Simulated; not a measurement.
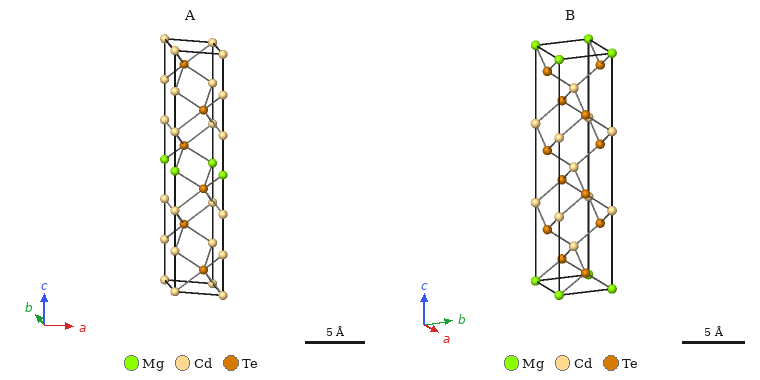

Two structures of MgCd₅Te₆, each relaxed to rest (conventional cells in solid outline, small ones repeated, not to one scale). Method: DFT PBE, scalar-relativistic, plane waves, PAW, without spin polarisation.

**What structure does each panel show?**

A: 12 atoms a cell on a primitive hexagonal lattice, P-3m1. B: 12 atoms a cell on a primitive tetragonal lattice, P-4m2.

**Which structure is more stable?**

B is lower, by 180 meV/atom at this level of theory (energies at zero smearing). Volumes: A 28.7, B 35.9 Å³/atom.

One or both may be structure types tried for this composition rather than known phases.

Timing: of two timed runs behind this (PBE cell relaxation), the shorter needed 3.1 min of wall time and the longer 4.6 min, on one thread of Intel Xeon 6975P-C (Granite Rapids). Shared hosts; development build.
